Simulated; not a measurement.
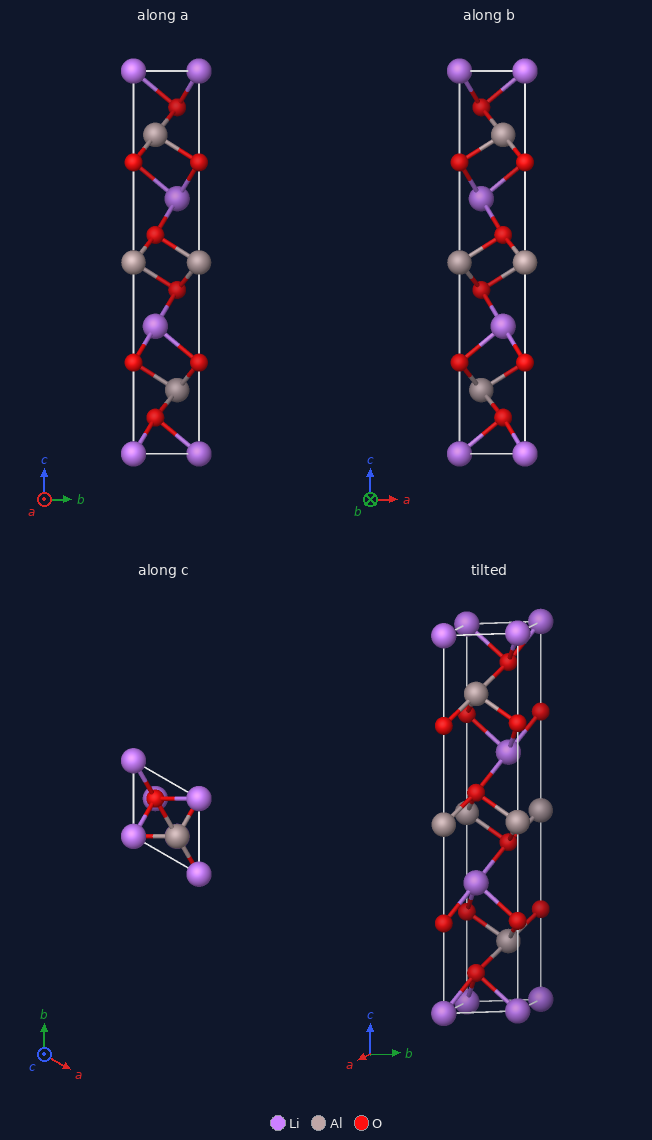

An orthographic ball-and-stick view of the structure, along the a axis, along the b axis, along the c axis and slightly off an axis. The edges of the conventional unit cell are marked.

Lattice parameters: a = 2.7967 Å, b = 2.7967 Å, c = 14.1605 Å, α = 90.000°, β = 90.000°, γ = 120.000°.

Q: Record the structure as a CIF with its space group and independent sites, with free fractional coordinates to two decimals.

A:
```cif
data_structure
_symmetry_space_group_name_H-M 'R -3 m :H'
_symmetry_Int_Tables_number 166
_cell_length_a 2.7967
_cell_length_b 2.7967
_cell_length_c 14.1605
_cell_angle_alpha 90.000
_cell_angle_beta 90.000
_cell_angle_gamma 120.000
_cell_volume 95.92
loop_
_atom_site_label
_atom_site_type_symbol
_atom_site_symmetry_multiplicity
_atom_site_Wyckoff_symbol
_atom_site_fract_x
_atom_site_fract_y
_atom_site_fract_z
_atom_site_occupancy
Li1 Li 3 a 0.00 0.00 0.00 1
Al1 Al 3 b 0.3333 0.6667 0.1667 1
O1 O 6 c 0.00 0.00 0.24 1
```

Its origin is a structure type filled with these elements by a generator (whether the compound takes this form wasn't checked). Earlier steps of the study may have refined or changed the cell and positions. It was run through an electronic-structure code as a DFT input.

Timing: the run behind this (4 atoms in its input) took 3 min of wall time on 2 threads of Intel Xeon Platinum 8259CL (Skylake/Cascade Lake), with a peak memory of 0.5 GiB. The command was `dft run input.yaml --threads 2 --pin off --max-ram 3686MiB --backend cpu --events-out ev --progress --plain --runs-dir out`. The host was shared, and the program was a development build.
